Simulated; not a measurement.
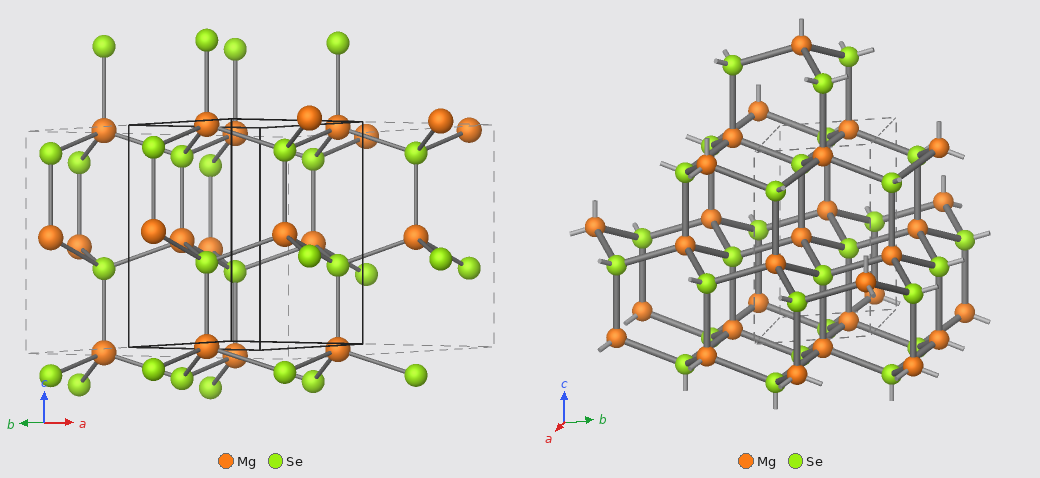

Left: the structure. Right: its underlying net. Nodes are coloured by element. Edges to nodes outside the piece are drawn as stubs.

System MgSe (space group P6_3mc, No. 186); source of the atomic positions: the input geometry of an electronic-structure calculation (not necessarily at equilibrium); the starting structure was generated, so it need not be a known form of this composition.

Bonds are taken as Mg–Se below 2.9 Å. Atoms with one bond or none are removed and atoms with two bonds are replaced by edges, until no such atom is left.

The result is a uninodal 4-connected, three-periodic net: Mg and Se are 4-connected nodes. It is the lon net, known from lonsdaleite, wurtzite and tridymite. It is a single net, without interpenetration.

```json
{"node": "Mg and Se", "links": "4", "point symbol": "6⁶", "coordination sequence": "4 12 25 44 67 96 130 170 214 264"}
```

Time and hardware: the calculation behind this (4 atoms in its input) took 95 s of wall time on 2 threads of Intel Xeon Platinum 8375C (Ice Lake), with a peak memory of 0.68 GiB. The host was shared with other jobs. The program was a development build.
